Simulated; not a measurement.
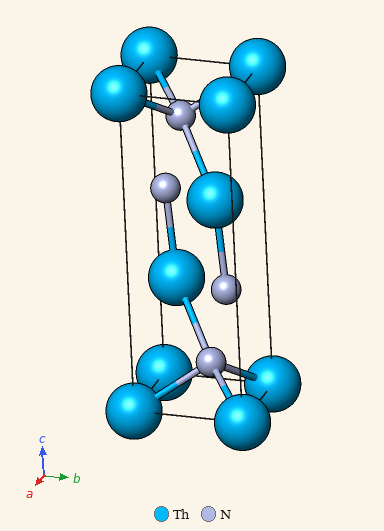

Shown here is a ball-and-stick view of the crystal, taken slightly off an axis. Thin lines show the cell (the run's own, in a reduced setting), with boundary atoms drawn in all their periodic places.

```yaml
crystal:
  lattice:
    - [-1.93935, 3.35905, 0.00000]
    - [-3.87870, 0.00000, 0.00000]
    - [-1.93935, 1.11968, 9.16027]
  atoms:
    - { symbol: Th, position: [0.00000, 0.00000, 0.00000] }
    - { symbol: Th, position: [0.77814, 0.77814, 0.66558] }
    - { symbol: Th, position: [0.22186, 0.22186, 0.33442] }
    - { symbol: N, position: [0.86741, 0.86741, 0.39776] }
    - { symbol: N, position: [0.13259, 0.13259, 0.60224] }
    - { symbol: N, position: [0.62306, 0.62306, 0.13081] }
    - { symbol: N, position: [0.37694, 0.37694, 0.86919] }
```

Level of theory: DFT PBE, scalar-relativistic, plane waves, PAW. Settings were a basis cut at 420 eV, k-points about 0.24 Å⁻¹ apart, Gaussian smearing of 0.05 eV, no spin polarisation.

**Predict the Bader charges.**

Th +2.26 to +2.30 e; N -1.74 to -1.68 e.

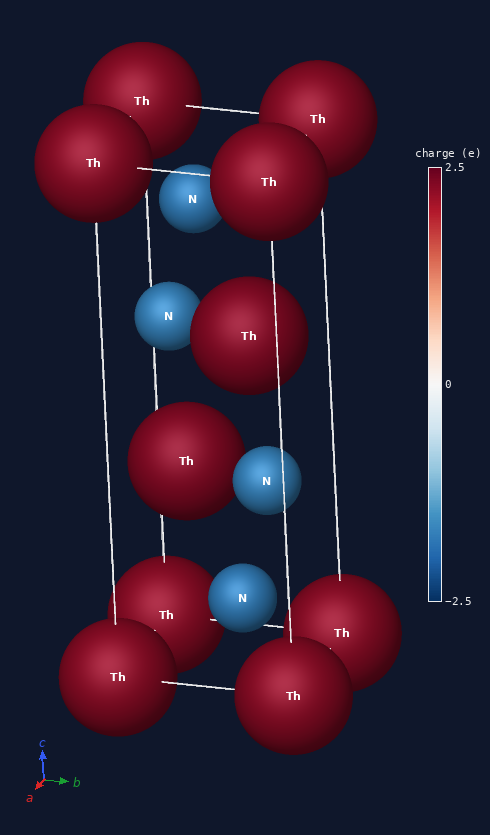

The atoms coloured by those charges.

The cell started as a structure type known for this compound. Earlier steps of the study may have refined or changed the cell and positions. It was run through an electronic-structure code as a DFT input.

A run of the PBE single point behind this (7 atoms in its input) needed 35 s of wall time on 4 threads of Arm Neoverse V2. The command was `dft run input.yaml --threads 4 --pin off --max-ram 6144MiB --backend cpu --events-out ev --progress --plain --runs-dir out`. The host was shared, so the time is rough. The program was a development build.
